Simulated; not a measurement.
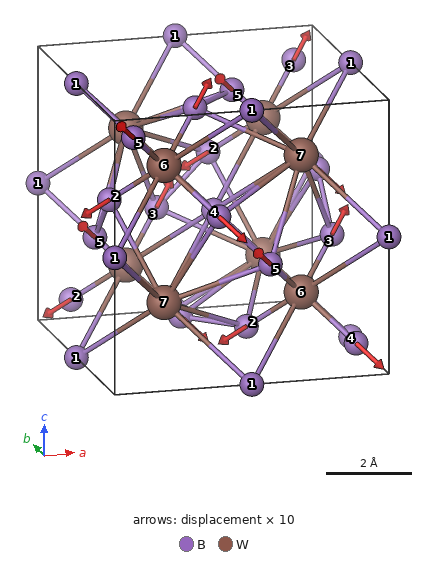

This is a relaxation of crystalline B$_{5}$W$_{2}$ (a generated structure, set up in F-43m) (coarse preliminary run). The starting structure is drawn; red arrows show the displacements (the part carried along by the change of the cell is left out), magnified 10 times.

Style: ball-and-stick. Shown: the conventional cell (4 times the calculation's cell), slightly off an axis. Lengths and directions refer to the drawn axes.

Computed with an electronic-structure code, DFT PBE, scalar-relativistic, plane waves, PAW.

Input
```yaml
crystal:
  lattice:
    - [0.0, 3.3855256, 3.3855256]
    - [3.3855256, 0.0, 3.3855256]
    - [3.3855256, 3.3855256, 0.0]
  atoms:
    - { symbol: B, position: [0.5, 0.5, 0.5] }
    - { symbol: B, position: [0.09383531, 0.09383531, 0.09383531] }
    - { symbol: B, position: [0.09383531, 0.09383531, 0.71849407] }
    - { symbol: B, position: [0.09383531, 0.71849407, 0.09383531] }
    - { symbol: B, position: [0.71849407, 0.09383531, 0.09383531] }
    - { symbol: W, position: [0.25, 0.25, 0.25] }
    - { symbol: W, position: [0.75, 0.75, 0.75] }
basis:
  ecutwfc: 420
kpoints:
  mp_grid: { grid: [4, 4, 4] }
hamiltonian:
  xc: pbe
scf:
  occupations: { method: gaussian, width: 0.1 }
  lower_state_search: "off"
output:
  forces: true
  stress: true
  eigenvalues: true
relax:
  adjacent_minimum: "off"
  f_tol: 0.04
  max_steps: 70
  cell: { stress_tol: 0.4 }
```

Launched with:
```bash
dft run input.yaml --threads 1 --pin off --max-ram 2560MiB --backend cpu --events-out ev --progress --plain --runs-dir out
```

Question: What did the optimiser do to the structure, and how much energy did it gain?

Answer: The largest moves relative to the cell, 0.096 Å, are those of B2, B3, B4 and B5. B2 goes along [−1 1 −1]. W stays in place. The volume changes by +4.3 %, with a = b = c 6.771 → 6.866 Å (+1.4 %). Near-neighbour distances that change, for instance: B2–B3 1.797 → 1.665 Å, B2–W6 1.831 → 1.953 Å, B1–W6 2.932 → 2.973 Å, B2–W7 2.767 → 2.803 Å. The space group stays F-43m (No. 216). The energy falls by 1.512 eV per cell of the calculation in 3 accepted moves (4 points after the start). The largest force component goes from 4.2 to 0.035 eV/Å. The pressure goes from 12.82 to 0.04 GPa. At 1 point the geometry stayed and the basis and grid were re-selected for the new cell (energy shift of 4.7 meV per cell of the calculation at most each time). Cost: 10 s on 1 thread of Arm Neoverse V2 (shared host), peak memory 0.3 GiB.
